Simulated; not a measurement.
# Run report: MoSe2, band-structure calculation (part 2 of 2)

The same run, continued: MoSe2 (R3m, 3 atoms in the cell); DFT, HSE06, plane waves, PAW, no spin polarisation; cutoff 420 eV, 6×6×6 k-mesh, fixed occupations. The structure was built on a prototype by a generator. The geometry comes from this level: r2scan-rvv10 (a point of a series of strains). It belongs to a series of runs on one base structure; here: hydrostatic strain -4.0%.

Geometry of the input (Å; fractional positions):
```
1.5880  0.9168  6.2718
-1.5880  0.9168  6.2718
0.0000  -1.8337  6.2718
Mo -0.0001  -0.0001  -0.0001
Se 0.4232  0.4232  0.4232
Se 0.2436  0.2436  0.2436
```

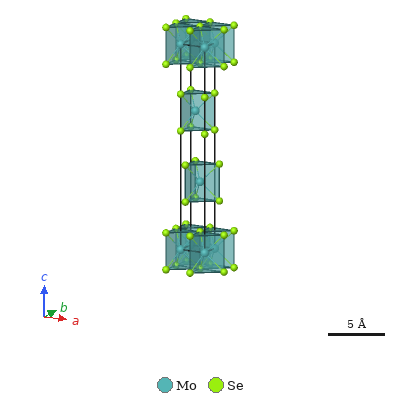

Fig. 1: The structure as given in the input (polyhedral view of the cell 3 times as large as that of the calculation, set on its symmetry axes, seen slightly off an axis; polyhedra are completed across the faces of the cell).

## What the program printed, continued
```
SCF iter   1: F=—  HF=-15900.991330 eV  |F-HF|=—  |Δ(HF+E_count)|=         —  Δρ=1.22e-2  dr2=1.90e-1  ethr=9.41e-7  ⟨swp⟩=6.1  Hψ=4010  notcnv=0
preconditioner: auto → none  [insulator: Δε(μ)=1.216 eV  Ē_g=9.547 eV  n_scr=22 (ndim 8)  ℏωp=21.3 eV  f_vac=0.018]
SCF iter   2: F=—  HF=-15901.069114 eV  |F-HF|=—  |Δ(HF+E_count)|=   7.78e-2  Δρ=2.07e-2  dr2=8.19e-1  ethr=9.41e-7  ⟨swp⟩=5.0  Hψ=3817  notcnv=0  recentre
SCF iter   3: F=—  HF=-15900.956279 eV  |F-HF|=—  |Δ(HF+E_count)|=   1.13e-1  Δρ=4.45e-3  dr2=1.80e-2  ethr=9.41e-7  ⟨swp⟩=5.0  Hψ=3754  notcnv=0
SCF iter   4: F=—  HF=-15900.961152 eV  |F-HF|=—  |Δ(HF+E_count)|=   4.87e-3  Δρ=1.93e-3  dr2=2.72e-3  ethr=9.41e-7  ⟨swp⟩=3.9  Hψ=2841  notcnv=0
SCF iter   5: F=—  HF=-15900.960594 eV  |F-HF|=—  |Δ(HF+E_count)|=   5.59e-4  Δρ=6.50e-4  dr2=2.48e-4  ethr=9.41e-7  ⟨swp⟩=3.0  Hψ=2720  notcnv=0
SCF iter   6: F=—  HF=-15900.961254 eV  |F-HF|=—  |Δ(HF+E_count)|=   6.60e-4  Δρ=6.58e-4  dr2=7.04e-4  ethr=2.02e-7  ⟨swp⟩=3.4  Hψ=2425  notcnv=0
SCF iter   7: F=—  HF=-15900.961148 eV  |F-HF|=—  |Δ(HF+E_count)|=   1.06e-4  Δρ=4.68e-5  dr2=4.45e-6  ethr=2.02e-7  ⟨swp⟩=3.0  Hψ=2290  notcnv=0
SCF iter   8: F=-15900.961147 eV  HF=-15900.961148 eV  |F-HF|=4.94e-7  |Δ(HF+E_count)|=   6.39e-7  Δρ=2.47e-5  dr2=1.12e-6  ethr=8.51e-9  ⟨swp⟩=3.0  Hψ=2166  notcnv=0
SCF 2 stopped early in 8 iterations: F = -15900.961147 eV  dr2 = 1.12e-6
  Residual-converged pass: ⟨swp⟩=4.0  Hψ=2795  notcnv=0  max |occ|·‖R‖ = 6.2e-6 eV (tolerance 6.7e-6 eV)  dr2=1.12e-6  dr2_onsite=2.38e-8  max |Δocc| = 0.0e0
hybrid outer 1: dexx = +1.123e-2 eV, tail = 1.13e-4 eV
Exchange kernel: α = 0.2500, screened, ω = 0.2079 Å⁻¹, Wigner–Seitz truncation, v(0) = 1044.4375 eV·Å³, q-mesh 6×6×6, nearest image of the exchange supercell L = 19.06 Å, pair-density grid 20×45×20, without the augmentation charges, whose exchange is taken in its separable form by FFT convolution over the k-point mesh (the finest that the files' search goes to), smooth part of the exact exchange by density-matrix convolution
Frozen-core exchange: fock
SCF iter   1: F=—  HF=-15900.961439 eV  |F-HF|=—  |Δ(HF+E_count)|=         —  Δρ=6.00e-5  dr2=1.40e-6  ethr=1.23e-6  ⟨swp⟩=2.0  Hψ=1921  notcnv=0
preconditioner: auto → none  [insulator: Δε(μ)=1.266 eV  Ē_g=9.451 eV  n_scr=22 (ndim 8)  ℏωp=21.3 eV  f_vac=0.019]
SCF iter   2: F=—  HF=-15900.961440 eV  |F-HF|=—  |Δ(HF+E_count)|=   1.32e-6  Δρ=2.87e-5  dr2=2.62e-7  ethr=2.84e-9  ⟨swp⟩=4.0  Hψ=3130  notcnv=0
SCF iter   3: F=—  HF=-15900.961440 eV  |F-HF|=—  |Δ(HF+E_count)|=   7.48e-8  Δρ=1.11e-5  dr2=9.49e-8  ethr=3.57e-10  ⟨swp⟩=3.0  Hψ=2435  notcnv=0
SCF iter   4: F=—  HF=-15900.961441 eV  |F-HF|=—  |Δ(HF+E_count)|=   5.29e-7  Δρ=6.99e-6  dr2=4.22e-8  ethr=4.31e-11  ⟨swp⟩=4.2  Hψ=3072  notcnv=0
SCF iter   5: F=—  HF=-15900.961441 eV  |F-HF|=—  |Δ(HF+E_count)|=   9.27e-9  Δρ=9.72e-7  dr2=1.46e-9  ethr=4.31e-11  ⟨swp⟩=3.0  Hψ=2125  notcnv=0
SCF iter   6: F=—  HF=-15900.961441 eV  |F-HF|=—  |Δ(HF+E_count)|=   1.12e-8  Δρ=1.07e-6  dr2=6.46e-10  ethr=1.10e-12 (applied; sched 1.00e-12)  ⟨swp⟩=4.6  Hψ=2971  notcnv=0
SCF iter   7: F=-15900.961441 eV  HF=-15900.961441 eV  |F-HF|=1.82e-12  |Δ(HF+E_count)|=  2.15e-10  Δρ=9.55e-8  dr2=5.53e-11  ethr=1.00e-12  ⟨swp⟩=3.0  Hψ=2016  notcnv=0
SCF 3 converged in 7 iterations: F = -15900.961441 eV  dr2 = 5.53e-11
  Residual-converged pass: ⟨swp⟩=3.0  Hψ=1897  notcnv=0  max |occ|·‖R‖ = 4.9e-7 eV (tolerance 5.0e-7 eV)  dr2=5.58e-11  dr2_onsite=3.83e-12  max |Δocc| = 0.0e0
hybrid outer 2: dexx = +7.762e-7 eV, tail = 3.17e-8 eV, Δε = 2.35e-3 eV (about 8.22e-5 eV left of the loop's levels), ΔF = 1.26e-2 eV/Å (tail 2.09e-3)
Exchange kernel: α = 0.2500, screened, ω = 0.2079 Å⁻¹, Wigner–Seitz truncation, v(0) = 1044.4375 eV·Å³, q-mesh 6×6×6, nearest image of the exchange supercell L = 19.06 Å, pair-density grid 20×45×20, without the augmentation charges, whose exchange is taken in its separable form by FFT convolution over the k-point mesh (the finest that the files' search goes to), smooth part of the exact exchange by density-matrix convolution
Frozen-core exchange: fock
SCF iter   1: F=—  HF=-15900.961441 eV  |F-HF|=—  |Δ(HF+E_count)|=         —  Δρ=2.15e-6  dr2=1.11e-9  ethr=3.44e-10  ⟨swp⟩=3.1  Hψ=2031  notcnv=0
preconditioner: auto → none  [insulator: Δε(μ)=1.266 eV  Ē_g=9.452 eV  n_scr=22 (ndim 8)  ℏωp=21.3 eV  f_vac=0.019]
SCF iter   2: F=-15900.961441 eV  HF=-15900.961441 eV  |F-HF|=7.09e-11  |Δ(HF+E_count)|=  5.64e-11  Δρ=5.73e-7  dr2=1.28e-10  ethr=1.90e-12  ⟨swp⟩=4.0  Hψ=3187  notcnv=0
SCF 4 converged in 2 iterations: F = -15900.961441 eV  dr2 = 1.28e-10
  Residual-converged pass: ⟨swp⟩=2.0  Hψ=1574  notcnv=0  max |occ|·‖R‖ = 4.8e-7 eV (tolerance 5.0e-7 eV)  dr2=1.28e-10  dr2_onsite=1.33e-10  max |Δocc| = 0.0e0
hybrid outer 3: dexx = +5.925e-10 eV, tail = 5.35e-10 eV, Δε = 7.85e-5 eV (about 1.59e-5 eV left of the loop's levels), ΔF = 1.11e-4 eV/Å (tail 3.96e-4)
NSCF: frozen V_eff on 10 k-points
hybrid SCF converged: 3 outer / 17 inner (+5 warm-up), last move |dexx| = 5.93e-10 eV, tail = 5.35e-10 eV
Stability not checked: this state was not tested for a lower state beside it, because the functional holds exact exchange (a hybrid, or Hartree-Fock), whose exchange loop this test does not read (fock_operator; see scf.lower_state_search)
Free energy (F): -15900.961441 eV
Frozen-core exchange: fock
Harris-Foulkes:  -15900.961441 eV  (|F-HF|=7.09e-11)
Internal energy: -15900.961441 eV  (E = F + TS)
E sigma→0 (E₀):  -15900.961441 eV
Fermi energy:    13.866835 eV
--- Per-component energies (eV) ---
  E_band       = -862.939920
  E_kinetic    = 681.777679
  E_local      = -5403.202928  (includes V_loc(G=0)·N_el)
  E_nonlocal   = -1050.752814
  E_hartree    = 2583.875069
  E_xc         = -316.926907
  E_vxc        = -342.543361  (∫ρ·V_xc dr)
  E_exx        = -178.904517  (= α·E_x^exact, valence–valence)
  E_paw        = -6923.650486  (= ΣΔE_a)
  E_vpaw       = 441.841399  (= ΣTr[D̂ρ^β])
  E_aug_tail   = -0.001153  (compensation charges beyond the density's cutoff)
  E_ewald      = -5290.594181
  E_core_change = -2.581204  (= ΣΔE_core)
  E_smearing   = -0.000000  (= −TS)
  E_closure    = 0.000000  (closes the sum)
  Σ components = -15900.961441   (vs F -15900.961441, Δ=0.00e0)
--- Forces (eV/Å), atoms counted from 1 ---
  atom   1  Mo     0.00000000    -0.00000000     0.01083525
  atom   2  Se     0.00000000    -0.00000000    -0.33287718
  atom   3  Se     0.00000000     0.00000000     0.32204985
  max |Σ_I F_I| component: 7.92e-6 eV/Å
--- Stress (GPa, compression-positive) ---
       10.041051       0.000000       0.000000
        0.000000      10.041051       0.000000
        0.000000       0.000000       3.293936
  P = ⅓ Tr σ = 7.7920 GPa (77.920 kbar)
--- Band table (eV; the first three rows and the last of 32) ---
  k-point 0: bands = ["-51.1963", "-37.8610", "-37.8610", "-37.8598", "-37.8598", "-37.8191", "-37.8191", "-37.8165", "-37.8165", "-37.8053", "-37.8005", "-24.0444", "-23.6725", "-23.6725", "-3.0159", "-1.1986", "6.0503", "11.1654", "11.1654", "12.1610", "12.4285", "12.4285", "13.0126", "17.2845", "17.2845", "17.7951", "17.7951"]
  k-point 1: bands = ["-51.1847", "-37.8610", "-37.8598", "-37.8592", "-37.8580", "-37.8198", "-37.8193", "-37.8171", "-37.8168", "-37.8043", "-37.7996", "-24.0192", "-23.7909", "-23.6994", "-2.5173", "-0.9736", "6.6464", "10.1090", "10.8376", "11.6591", "11.7323", "12.2791", "13.0145", "16.1138", "17.1358", "17.1783", "17.7841"]
  k-point 2: bands = ["-51.1616", "-37.8612", "-37.8596", "-37.8556", "-37.8544", "-37.8211", "-37.8198", "-37.8183", "-37.8172", "-37.8025", "-37.7977", "-24.0215", "-23.9682", "-23.7526", "-1.2746", "-0.4302", "7.2515", "8.3897", "8.9716", "10.6892", "11.7104", "12.0481", "12.7202", "15.7481", "16.5123", "18.1459", "18.1705"]
  k-point 31: bands = ["-51.1963", "-37.8611", "-37.8611", "-37.8598", "-37.8598", "-37.8194", "-37.8194", "-37.8162", "-37.8162", "-37.8050", "-37.8008", "-24.0447", "-23.6726", "-23.6726", "-2.4715", "-2.0019", "7.7500", "9.3982", "11.1335", "11.1335", "12.4883", "12.4883", "13.8668", "17.4556", "17.4556", "17.5538", "17.5538"]
```

## File rho_z.tsv
```
# z_ang	rho[e/angstrom^3]
# format = dft-planar-average/11
# lattice	1.587989767	0.916826320	6.271798880
# lattice	-1.587989767	0.916826320	6.271798880
# lattice	0.000000000	-1.833652639	6.271798880
# sites	3
# site	42	0.000000000	0.000000000	-0.001234235
# site	34	0.000000000	-0.000000000	7.961794036
# site	34	0.000000000	-0.000000000	4.583037959
0.000000	7.521749e-1
0.272265	8.169083e-1
0.544529	9.057098e-1
0.816794	1.036761e0
1.089059	1.206608e0
1.361323	1.364181e0
1.633588	1.438851e0
1.905852	1.422527e0
2.178117	1.383236e0
2.450382	1.362824e0
2.722646	1.308912e0
2.994911	1.151335e0
3.267176	9.056189e-1
3.539440	6.563975e-1
3.811705	4.691806e-1
4.083969	3.556178e-1
4.356234	3.008397e-1
4.628499	2.913004e-1
4.900763	3.194659e-1
5.173028	3.784360e-1
5.445293	4.585411e-1
5.717557	5.459778e-1
5.989822	6.262296e-1
6.262086	6.931022e-1
```

## File v_z.tsv
```
# z_ang	v_es[eV]	v_tot[eV]
# format = dft-planar-average/11
# xc	hse06
# density_cutoff_ev	1680
# datasets	Mo=:simpson_from_first_knot:soft:fock:shift=0	Se=:simpson_from_first_knot:soft:fock:shift=0
# lattice	1.587989767	0.916826320	6.271798880
# lattice	-1.587989767	0.916826320	6.271798880
# lattice	0.000000000	-1.833652639	6.271798880
# sites	3
# site	42	0.000000000	0.000000000	-0.001234235
# site	34	0.000000000	-0.000000000	7.961794036
# site	34	0.000000000	-0.000000000	4.583037959
0.000000	4.915166e0	-4.675694e0
0.272265	4.408074e0	-5.464403e0
0.544529	4.233857e0	-5.885112e0
0.816794	4.303852e0	-6.004490e0
1.089059	4.662569e0	-5.754927e0
1.361323	5.340030e0	-5.101174e0
1.633588	6.238851e0	-4.156438e0
1.905852	7.182050e0	-3.110973e0
2.178117	8.024035e0	-2.118013e0
2.450382	8.711376e0	-1.244096e0
2.722646	9.290615e0	-4.528823e-1
2.994911	9.865921e0	3.616140e-1
3.267176	1.051898e1	1.286507e0
3.539440	1.122644e1	2.291146e0
3.811705	1.184329e1	3.207003e0
4.083969	1.220433e1	3.832315e0
4.356234	1.228076e1	4.095354e0
4.628499	1.211556e1	4.013084e0
4.900763	1.166323e1	3.535633e0
5.173028	1.085195e1	2.598917e0
5.445293	9.734472e0	1.282107e0
5.717557	8.455809e0	-2.431909e-1
5.989822	7.106708e0	-1.876692e0
6.262086	5.849683e0	-3.439358e0
```

## Results in brief

| quantity | value |
| --- | --- |
| outcome | converged |
| space group (tolerance 0.01 Å) | R3m (160) |
| electrons treated | 46 |
| free energy | −15900.9614 eV |
| Fermi energy | 13.867 eV |
| gap on the k-point mesh | 1.27 eV |
| pressure | 7.79 GPa |
| largest force (length of the vector) | 0.333 eV/Å |
| hardware | 4 threads of AMD EPYC (Zen 5), 32 GiB of memory available, shared host |
| wall time | 57 s (CPU time 3.6 min) |
| peak memory | 2.4 GiB |

## Remarks

The program warns: the exchange loop's threshold is looser than advised for the stress; the SCF threshold is looser than advised for the printed stress.
